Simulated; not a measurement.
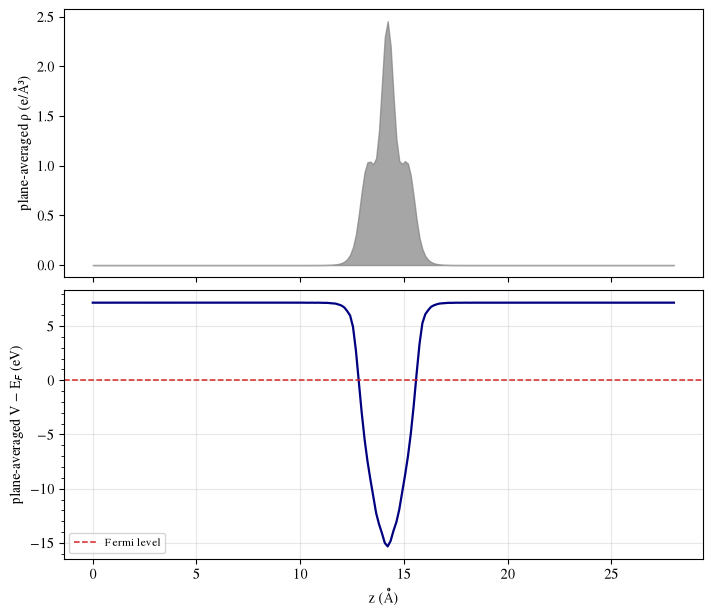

*MnO$_{2}$. Plane average of the electrostatic potential energy of an electron and of the valence electron density across the slab.*

A structure generated by program, which may or may not match a known phase; spin-polarised.

Computed with an electronic-structure code, DFT PBE, scalar-relativistic, plane waves, PAW.

The calculation's input:

```
crystal:
  lattice:
    - [2.8770382846, 0.0, 0.0]
    - [-1.4385191423, 2.4915882422, 0.0]
    - [0.0, 0.0, 28.15681848]
  atoms:
    - { symbol: Mn, position: [0.6666666667, 0.3333333333, 0.3014276469], spin: 2.77 }
    - { symbol: O, position: [0.0, 0.0, 0.3353393078] }
    - { symbol: O, position: [0.3333333333, 0.6666666667, 0.267515986] }
  periodic: [true, true, false]
basis:
  ecutwfc: 420
kpoints:
  mp_grid: { grid: [12, 12, 1] }
  band_path:
    path:
      - [0.0, 0.0, 0.0]
      - [0.5, 0.0, 0.0]
      - [0.33333333, 0.33333333, 0.0]
      - [0.0, 0.0, 0.0]
    npoints: 14
hamiltonian:
  xc: pbe
scf:
  occupations: { method: gaussian, width: 0.02 }
  n_extra_bands: 7
output:
  forces: true
  stress: true
  eigenvalues: true
  populations: true
  dos: { projected: true, de: 0.02, nscf_kmesh: { grid: [18, 18, 1] } }
  bader: true
  write_density: true
  write_potential: true
  elf: true
  volumetric_format: npy
magnetization:
  spin_polarized: true
checkpoint:
  read: start.run
  write: ck
  compress: false
  write_wavefunctions: false
  write_every: 100000
```

Run with:

```sh
dft run input.yaml --threads 1 --pin off --max-ram 2560MiB --backend cpu --events-out ev --progress --plain --runs-dir out
```

How far above the Fermi level of the calculation is the vacuum level?

7.2 eV. The slab has a gap, so the Fermi level lies inside it and this isn't a work function in the metallic sense.

What are the slab's thickness and the vacuum gap?

The outermost nuclei are 1.9 Å apart, in 3 atomic planes; the empty part of the cell is 26.2 Å wide.

Time and hardware: the run behind this (3 atoms in its input, 2 SCF iterations) took 24 s of wall time on one thread of AMD EPYC 9R45 (Zen 5), with a peak memory of 0.56 GiB. The host was shared, so the time is rough. The program was a development build.
